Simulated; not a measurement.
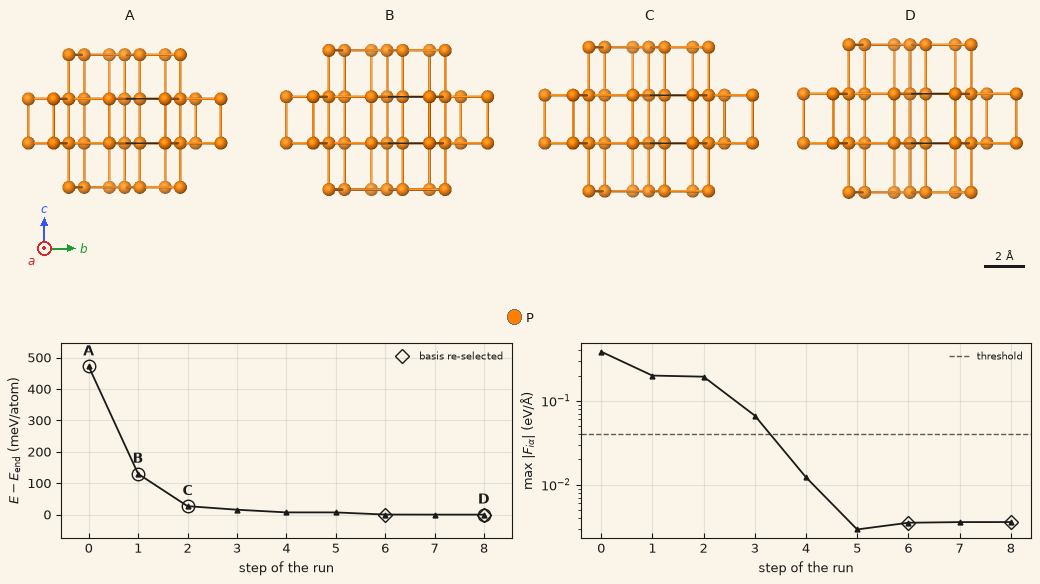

Frames of a relaxation of solid P (a generated structure, set up in P4/mbm) (coarse preliminary run), marked on the history of the run. A ball-and-stick model of the cell of the calculation, seen along the a axis.

Computed with DFT PBE, scalar-relativistic, plane waves, PAW.

The input:
```yaml
crystal:
  lattice:
    - [5.63669244, 0.0, 0.0]
    - [0.0, 5.63669244, 0.0]
    - [0.0, 0.0, 2.23398147]
  atoms:
    - { symbol: P, position: [0.5, 0.5, 0.0] }
    - { symbol: P, position: [0.0, 0.0, 0.0] }
    - { symbol: P, position: [0.86317998, 0.63682002, 0.0] }
    - { symbol: P, position: [0.13682002, 0.36317998, 0.0] }
    - { symbol: P, position: [0.63682002, 0.13682002, 0.0] }
    - { symbol: P, position: [0.36317998, 0.86317998, 0.0] }
basis:
  ecutwfc: 420
kpoints:
  mp_grid: { grid: [4, 4, 8] }
hamiltonian:
  xc: pbe
scf:
  occupations: { method: gaussian, width: 0.1 }
  lower_state_search: "off"
output:
  forces: true
  stress: true
  eigenvalues: true
relax:
  adjacent_minimum: "off"
  f_tol: 0.04
  max_steps: 70
  cell: { stress_tol: 0.4 }
```

Launched with:
```bash
dft run input.yaml --threads 1 --pin off --max-ram 2560MiB --backend cpu --events-out ev --progress --plain --runs-dir out
```

Q: What happens along the run?

A: The largest moves relative to the cell, 0.066 Å, are those of P3, P4, P5 and P6. P3 goes along [1 −1 0]. The volume changes by +33.8 %, with a = b 5.637 → 6.177 Å (+9.6 %), c 2.234 → 2.488 Å (+11.4 %). Among the contacts that change: P1–P1 2.234 → 2.488 Å, P1–P3 2.188 → 2.425 Å, P3–P4 2.181 → 2.259 Å. Bond angles that change, for instance: P1–P3–P2 131.3° → 128.5°. The space group stays P4/mbm (No. 127). After 6 accepted moves (8 points after the start) the energy has fallen by 472 meV per atom. Largest force component: 0.39 eV/Å at the start, 0.0036 eV/Å at the end. Pressure: 48.82 GPa at the start and −0.04 GPa at the end. The SCF was repeated twice at an unchanged geometry on a basis and grid sized afresh for the cell, which shifted the energy by 6.8 meV per atom at most. The run took 64 s on 1 thread of AMD EPYC (Zen 3) (shared host), peak memory 0.39 GiB. Energy changes below include the shifts from bases selected anew. From step 0 to 1: P atoms move most (0.02 Å), volume +14.1 %, energy −342 meV per atom. From step 1 to 2: P atoms move most (0.02 Å), volume +9.6 %, energy −103 meV per atom. From step 2 to 8: P atoms move most (0.03 Å), volume +6.9 %, energy −27.0 meV per atom.

| step | E − E(0), meV/atom | largest force component, eV/Å | pressure, GPa | volume, Å³/atom | note |
| --- | --- | --- | --- | --- | --- |
| 0 | 0.00 | 0.3852 | 48.82 | 11.830 |  |
| 1 | -341.76 | 0.1998 | 18.67 | 13.502 |  |
| 2 | -444.74 | 0.1938 | 6.20 | 14.798 |  |
| 3 | -456.12 | 0.0667 | -2.56 | 16.137 |  |
| 4 | -464.65 | 0.0123 | -0.22 | 15.737 |  |
| 5 | -464.70 | 0.0029 | 0.00 | 15.708 |  |
| 6 | -471.53 | 0.0035 | 0.64 | 15.708 | same geometry, new basis |
| 7 | -471.73 | 0.0036 | -0.04 | 15.824 |  |
| 8 | -471.75 | 0.0036 | -0.04 | 15.824 | same geometry, new basis |
